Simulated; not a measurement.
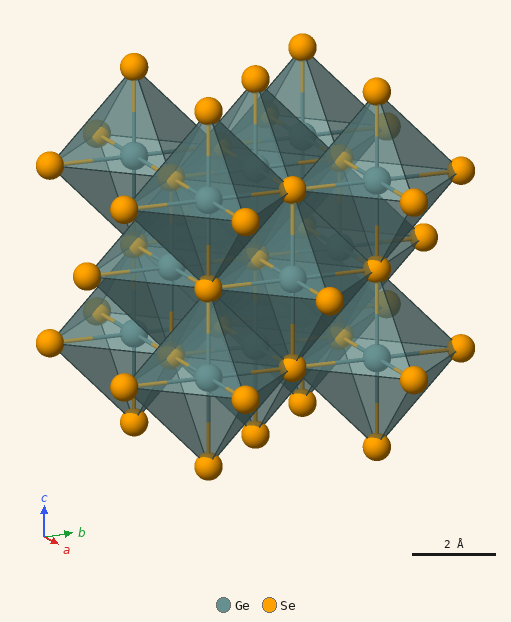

Fig. 1: The input geometry (polyhedral view of the cell 4 times as large as that of the calculation, set on its symmetry axes, seen slightly off an axis; polyhedra are completed across the faces of the cell). An atom can appear more than once, as a periodic image.

**Geometry relaxation of GeSe**

The run: geometry relaxation of GeSe (Fm-3m, 2 atoms in the cell). Method and program: DFT, PBE, all-electron LAPW, scalar-relativistic, no spin polarisation.

It belongs to a series of runs on one base structure; here: rocksalt relaxed under pressure, LAPW.

Output:
```
The last accepted step is kept in [file] (removed where the run ends without a failure and the disk answers)
LAPW: plane waves up to 10.929 Å⁻¹, error target 5.0e-4 eV per atom; small_component_spin mean_spin; Ge in spheres of 1.089 Å, 22 of its electrons in bands, Dirac shells []; Se in spheres of 1.076 Å, 24 of its electrons in bands, Dirac shells [] (how accurate: hamiltonian.pseudopotentials.lapw.basis_error, Limitations)
Engine: dft, aarch64-unknown-linux-gnu
Pseudopotentials: kind: all_electron
Pseudopotential: Ge, LAPW, valence charge 22, lapw/all_electron/scalar/gaussian/Ge, Koelling and Harmon's equation, gaussian nucleus
Pseudopotential: Se, LAPW, valence charge 24, lapw/all_electron/scalar/gaussian/Se, Koelling and Harmon's equation, gaussian nucleus
Functional definition: PBE
  parameter kappa = 0.804
  parameter beta = 0.06672455060314922
  exchange = pbe_x(kappa = kappa, mu = beta*pi^2/3)
  correlation = pbe_c(beta = beta)
Crystal: 2 atoms, lattice volume = 22.259 Å³
Basis set: ecut = 455.0403505980687 eV, 531 PW (Γ), exchange–correlation at level 2
Bands: 28, of which v1, the nominal top of the filled ones, is band 23 counted from 1 (22 counted from 0)
Symmetry: 48 space group operations
Space group: Fm-3m (ITA 225), of the structure as read, at distance tolerance 2.8e-5 Å
k-points: 165 of 4913
Non-local potential: Ge, projectors of the file, none
Non-local potential: Se, projectors of the file, none
Initial density: superposition of atomic densities (chi_scale 0.1, normalization cell, long waves kept (reshape's long-wave potential 0.00 eV rms))
Initial wavefunctions: plane waves of lowest kinetic energy (no species holds an atomic orbital)
Functional: x = pbe(κ = 0.804, μ = 0.2195149727645171), c = pbe(β = 0.06672455060314922)
iter 1 solved again at ethr=4.46e-4 eV; its pass at ethr=1.00e-1 eV (dr2=2.05e-1 eV) is discarded
SCF iter   1: F=—  HF=-123235.529244 eV  |F-HF|=—  |Δ(HF+E_count)|=         —  Δρ=3.64e-2  dr2=2.06e-1  ethr=4.46e-4  ⟨swp⟩=2.6  Hψ=29248  notcnv=0
preconditioner: auto → Kerker (q_TF=auto, 3.079 Å⁻¹)  [metal: Δε(μ)=0.018 eV  Ē_g=24.676 eV  σ=0.050 eV  W_gap=0.09  n_scr=14 (ndim 8)  ℏωp=35.2 eV  f_vac=0.000  D(μ)=0.59/eV (n_scr^D=0)]
SCF iter   2: F=—  HF=-123235.515413 eV  |F-HF|=—  |Δ(HF+E_count)|=   1.38e-2  Δρ=2.56e-2  dr2=1.15e-1  ethr=4.46e-4  ⟨swp⟩=2.0  Hψ=12694  notcnv=0
SCF iter   3: F=—  HF=-123235.515099 eV  |F-HF|=—  |Δ(HF+E_count)|=   3.14e-4  Δρ=7.67e-3  dr2=1.32e-2  ethr=2.50e-4  ⟨swp⟩=2.0  Hψ=13401  notcnv=0
SCF iter   4: F=—  HF=-123235.500224 eV  |F-HF|=—  |Δ(HF+E_count)|=   1.49e-2  Δρ=3.43e-3  dr2=2.27e-3  ethr=2.87e-5  ⟨swp⟩=2.0  Hψ=12659  notcnv=0
iter 5 solved again at ethr=3.93e-7 eV; its pass at ethr=4.94e-6 eV (dr2=1.81e-4 eV) is discarded
SCF iter   5: F=—  HF=-123235.499942 eV  |F-HF|=—  |Δ(HF+E_count)|=   2.82e-4  Δρ=1.06e-3  dr2=1.81e-4  ethr=3.93e-7  ⟨swp⟩=2.0  Hψ=22057  notcnv=0
SCF iter   6: F=—  HF=-123235.499709 eV  |F-HF|=—  |Δ(HF+E_count)|=   2.33e-4  Δρ=6.24e-4  dr2=4.78e-5  ethr=3.93e-7  ⟨swp⟩=2.0  Hψ=12627  notcnv=0
SCF iter   7: F=—  HF=-123235.499730 eV  |F-HF|=—  |Δ(HF+E_count)|=   2.04e-5  Δρ=1.62e-4  dr2=3.83e-6  ethr=1.04e-7  ⟨swp⟩=2.7  Hψ=12794  notcnv=0
SCF iter   8: F=-123235.499730 eV  HF=-123235.499730 eV  |F-HF|=3.47e-8  |Δ(HF+E_count)|=   7.77e-7  Δρ=2.07e-5  dr2=9.99e-8  ethr=8.33e-9  ⟨swp⟩=2.7  Hψ=12861  notcnv=0
SCF 1 converged in 8 iterations: F = -123235.499730 eV  dr2 = 9.99e-8
relax step   1: F+E_penalty+E_count = -123235.49973036 eV  Δ(F+E_penalty+E_count) = +0.000e0 eV  max|allowed force component| = 3.698e-31 eV/Å  Δτ_max = 0.0000 Å  P = +179.924 GPa  Ω = 22.259 Å³  (8 SCF iters, accepted)
Initial density: handed on by an earlier stage of this run
Initial wavefunctions: those handed on with the density
iter 1 solved again at ethr=1.11e-10 eV; its pass at ethr=1.00e-1 eV (dr2=5.13e-8 eV) is discarded
SCF iter   1: F=—  HF=-123235.499730 eV  |F-HF|=—  |Δ(HF+E_count)|=         —  Δρ=1.51e-5  dr2=5.12e-8  ethr=1.11e-10  ⟨swp⟩=4.3  Hψ=21910  notcnv=0
preconditioner: auto → Kerker (q_TF=auto, 3.079 Å⁻¹)  [metal: Δε(μ)=0.044 eV  Ē_g=24.772 eV  σ=0.050 eV  W_gap=0.21  n_scr=14 (ndim 8)  ℏωp=35.2 eV  f_vac=0.000  D(μ)=0.60/eV (n_scr^D=0)]
SCF iter   2: F=-123235.499730 eV  HF=-123235.499730 eV  |F-HF|=4.89e-9  |Δ(HF+E_count)|=   9.46e-9  Δρ=9.39e-6  dr2=2.03e-8  ethr=1.11e-10  ⟨swp⟩=2.0  Hψ=12627  notcnv=0
SCF 2 converged in 2 iterations: F = -123235.499730 eV  dr2 = 2.03e-8
relax step   2: F+E_penalty+E_count = -123235.49973038 eV  Δ(F+E_penalty+E_count) = -2.013e-8 eV  max|allowed force component| = 5.588e-31 eV/Å  Δτ_max = 0.0000 Å  P = +179.924 GPa  Ω = 22.259 Å³  stress off target by 7.62e-2 GPa  SCF on the basis re-selected at this cell (its energy is not comparable with the rows above)  (2 SCF iters)
```

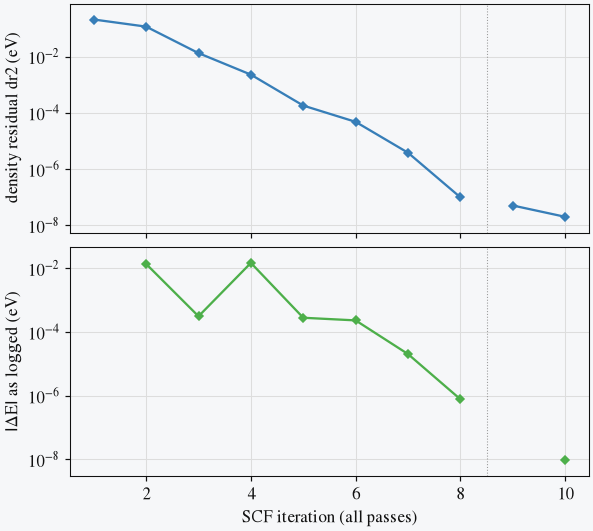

Fig. 2: Convergence of the self-consistent field: density residual dr2 and size of the energy change against the SCF iteration. The dotted lines part the SCF passes of the relaxation: geometry steps, rejected trials and re-solves on a re-selected basis. The passes take 8 and 2 iterations.

```
basis re-selected at this cell: Δ(F+E_penalty+E_count) = -2.013e-8 eV, ΔP = -0.000 GPa vs the last step (what re-selecting the basis moved, after the strain that the cell walked since its last selection, with what the two solves' SCF thresholds leave and, on support functions, any second-order correction that the steps lacked; it is no measure of the basis error at this ecutwfc). This SCF's stress stands 7.62e-2 GPa from its target on what of the cell is left free (relax.cell.stress_tol is 9.00e-2 GPa) and its largest allowed force component is 5.59e-31 eV/Å (relax.f_tol is 5.00e-3 eV/Å): within both
SCF converged after 2 iterations
Free energy (F): -123235.499730 eV
Harris-Foulkes:  -123235.499730 eV  (|F-HF|=4.89e-9)
Internal energy: -123235.494749 eV  (E = F + TS)
E sigma→0 (E₀):  -123235.497239 eV
Entropy (-TS):   -0.004982 eV (-2.491 meV/atom)
Fermi energy:    26.300455 eV
--- Per-component energies (eV) ---
  E_band       = -1986.197958
  E_kinetic    = 126073.573910
  E_xc         = -4580.246477
  E_electrostatic = -244728.822181  (all electrons and nuclei)
  E_smearing   = -0.004982  (= −TS)
  E_closure    = 0.000000  (closes the sum)
  E_atoms      = -123233.971925  (free atoms, spherical and without spin; not in F)
  Σ components = -123235.499730   (vs F -123235.499730, Δ=0.00e0)
  Basis errors (estimates in eV, not in F): energy 1.7e-4 per atom: plane waves 1.6e-4 (9.0e-5 summed), levels above the bands 1.9e-55, relativity 2.2e-8, radial functions 1.2e-5, core shells 5.4e-11; eigenvalues (radial functions only) 2.7e-7; not estimated: angular momenta, meshes, grids; target (lapw.basis_error) 5.0e-4; muffin-tin radii Ge 1.089 Å, Se 1.076 Å
--- Forces (eV/Å), atoms counted from 1 ---
  atom   1  Ge     0.00000000    -0.00000000    -0.00000000
  atom   2  Se    -0.00000000     0.00000000    -0.00000000
  max |Σ_I F_I| component: 1.10e-30 eV/Å
--- Stress (GPa, compression-positive) ---
      179.923845       0.000000       0.000000
        0.000000     179.923845      -0.000000
        0.000000      -0.000000     179.923845
  P = ⅓ Tr σ = 179.9238 GPa (1799.238 kbar)
--- Band table (eV; the first three rows and the last of 165) ---
  k-point 0: bands = ["-184.5618", "-138.9488", "-124.0408", "-124.0408", "-124.0408", "-86.0980", "-86.0980", "-86.0980", "-24.3223", "-24.3223", "-24.3035", "-24.3035", "-24.3035", "-0.0671", "-0.0671", "-0.0277", "-0.0277", "-0.0277", "3.3676", "22.0224", "22.0224", "22.0224", "26.7935", "30.6092", "30.6092", "30.6092", "33.1231", "33.1231"]
  k-point 1: bands = ["-184.5618", "-138.9488", "-124.0408", "-124.0408", "-124.0408", "-86.0980", "-86.0980", "-86.0980", "-24.3222", "-24.3222", "-24.3034", "-24.3033", "-24.3033", "-0.0691", "-0.0691", "-0.0280", "-0.0260", "-0.0260", "3.4423", "21.3423", "22.0071", "22.0071", "27.2284", "30.4204", "30.7295", "30.7295", "32.3100", "32.3100"]
  k-point 2: bands = ["-184.5618", "-138.9488", "-124.0408", "-124.0408", "-124.0408", "-86.0980", "-86.0980", "-86.0980", "-24.3220", "-24.3220", "-24.3032", "-24.3027", "-24.3027", "-0.0752", "-0.0752", "-0.0292", "-0.0205", "-0.0205", "3.6659", "19.8554", "21.9709", "21.9709", "27.7496", "30.4778", "30.5818", "30.5818", "31.5880", "31.5880"]
  k-point 164: bands = ["-184.5618", "-138.9488", "-124.0409", "-124.0409", "-124.0408", "-86.0984", "-86.0984", "-86.0982", "-24.3245", "-24.3182", "-24.3003", "-24.2989", "-24.2919", "-0.2676", "-0.0863", "-0.0174", "-0.0034", "0.0701", "9.7155", "13.6801", "14.8410", "14.9211", "26.2004", "28.1725", "30.9162", "32.2424", "39.3946", "39.6164"]
--- Relaxed structure (1 steps of the walk, 1 accepted, 1 SCFs on fresh bases) ---
  F+E_penalty+E_count = -123235.49973038 eV   max|allowed force component| = 5.588e-31 eV/Å   (the final SCF, on the basis selected at the relaxed cell)
  cell:  # Å, volume = 22.2593 Å³
    - [0.0, 2.2326848875, 2.2326848875]
    - [2.2326848875, 0.0, 2.2326848875]
    - [2.2326848875, 2.2326848875, 0.0]
  atoms:
    - { symbol: Ge, position: [0.0, 0.0, 0.0] }
    - { symbol: Se, position: [0.5, 0.5, 0.5] }
```

Trajectory as extended XYZ (Å, eV, eV/Å), 2 frames, from step=1 to step=2:
```
2
Lattice="0.0000 2.2327 2.2327 2.2327 0.0000 2.2327 2.2327 2.2327 0.0000" Properties=species:S:1:pos:R:3:forces:R:3 step=1 energy=-123235.49973 pressure_GPa=179.92
Ge    0.0000    0.0000    0.0000    0.0000   0.0000   0.0000
Se    2.2327    2.2327    2.2327    0.0000   0.0000   0.0000
2
Lattice="0.0000 2.2327 2.2327 2.2327 0.0000 2.2327 2.2327 2.2327 0.0000" Properties=species:S:1:pos:R:3:forces:R:3 step=2 energy=-123235.49973 pressure_GPa=179.92
Ge    0.0000    0.0000    0.0000    0.0000   0.0000   0.0000
Se    2.2327    2.2327    2.2327    0.0000   0.0000   0.0000
```

This output came from the following input.

The input:
```yaml
crystal:
  lattice:
    - [0.0, 2.2326848875, 2.2326848875]
    - [2.2326848875, 0.0, 2.2326848875]
    - [2.2326848875, 2.2326848875, 0.0]
  atoms:
    - { symbol: Ge, position: [0.0, 0.0, 0.0] }
    - { symbol: Se, position: [0.5, 0.5, 0.5] }
kpoints:
  mp_grid: { grid: [17, 17, 17] }
scf:
  occupations: { method: fermi_dirac, width: 0.05 }
hamiltonian:
  xc: pbe
  pseudopotentials: { kind: all_electron, lapw: { basis_error: 0.0005 } }
output:
  forces: true
  stress: true
  eigenvalues: true
relax:
  f_tol: 0.005
  max_steps: 12
  cell: { p_target: 180.0, stress_tol: 0.09 }
```

Launch command:
```bash
dft run input.yaml --threads 1 --pin off --max-ram 3584MiB --backend cpu --events-out ev --progress --plain --runs-dir out
```

Key numbers:

```tsv
quantity	value
outcome	converged
space group (tolerance 0.01 Å)	Fm-3m (225)
electrons in bands (core shells apart)	46
free energy	−123235.4997 eV
Fermi energy	26.300 eV
pressure	179.92 GPa
final volume	22.26 Å³
largest force (length of the vector) at the end	under 0.001 eV/Å
final cell	a = 3.157 Å, b = 3.157 Å, c = 3.157 Å, α = 60.00°, β = 60.00°, γ = 60.00°
hardware	1 thread of Arm Neoverse V2, 112 GiB of memory available, shared host
wall time	68 s
peak memory	0.85 GiB
```

Notes:

The cell was relaxed to the target pressure of the input; what is minimised is then the enthalpy E + pV.
